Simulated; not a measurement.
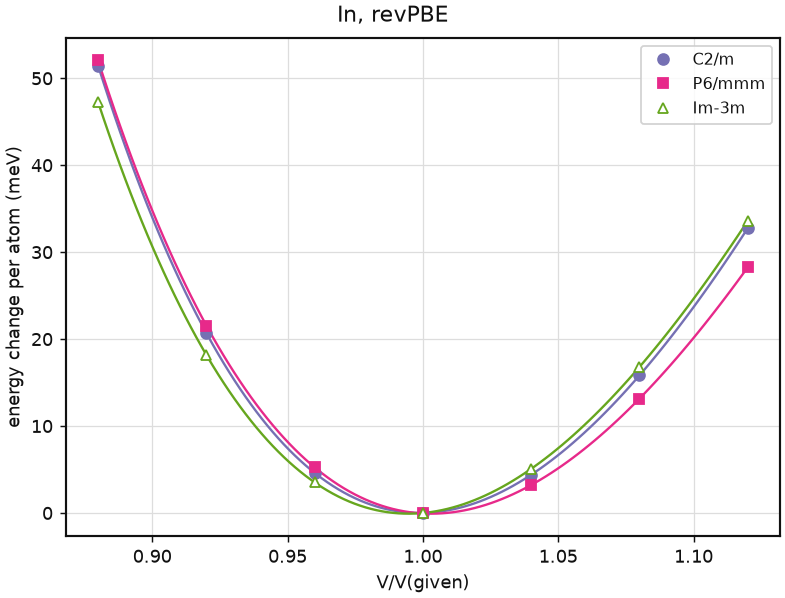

**Figure.** Energy change per atom against V/V(given), with one curve for each structure, for In. Each energy curve has its own zero, so the curves don't rank the structures.

Settings that differ: C2/m: k mesh 18×18×22; P6/mmm: k mesh 8×8×11; Im-3m: k mesh 13×13×13; V(given) differs: C2/m 28.46 Å³/atom, P6/mmm 28.88 Å³/atom, Im-3m 28.79 Å³/atom.

The fitted equilibrium volumes, smallest first, are C2/m 28.42, Im-3m 28.64, P6/mmm 28.97 Å³/atom. The fitted bulk moduli, smallest first, are P6/mmm 29.1, Im-3m 30.6, C2/m 31.7 GPa.

Computed with an electronic-structure code: plane-wave DFT, scalar-relativistic PAW made under PBE with cores redone for the functional, no dispersion; the given relaxed cell is scaled uniformly, energy at zero smearing counts from the unscaled cell, pressure at the given Fermi-Dirac smearing is positive in compression. Level: revPBE, no spin polarisation.

- wave cutoff: 420 eV
- smearing width: 0.1 eV

One of the inputs:
```
crystal:
  lattice:
    - [5.3677282893, 0.0, 0.0]
    - [-2.6838641447, 4.6485890592, 0.0]
    - [0.0, 0.0, 3.3330815664]
  atoms:
    - { symbol: In, position: [0.0, 0.0, 0.0] }
    - { symbol: In, position: [0.3333333333, 0.6666666667, 0.5] }
    - { symbol: In, position: [0.6666666667, 0.3333333333, 0.5] }
hamiltonian:
  xc: revpbe
  pseudopotentials:
    kind: paw
    paw:
      In: "pseudopotentials/In.paw"
basis:
  ecutwfc: 420
  fft_grid_basis: typed
kpoints:
  mp_grid: { grid: [8, 8, 11], shift: [0, 0, 0] }
magnetization:
  spin_polarized: false
scf:
  occupations: { method: fermi_dirac, width: 0.1 }
  lower_state_search: "off"
output:
  stress: true
```

Run times: 21 timed runs behind this (revPBE equation of state) took 0.72 to 7 s of wall time each (median 2.6 s), on 2 to 4 threads (processor not recorded). The program was a development build.
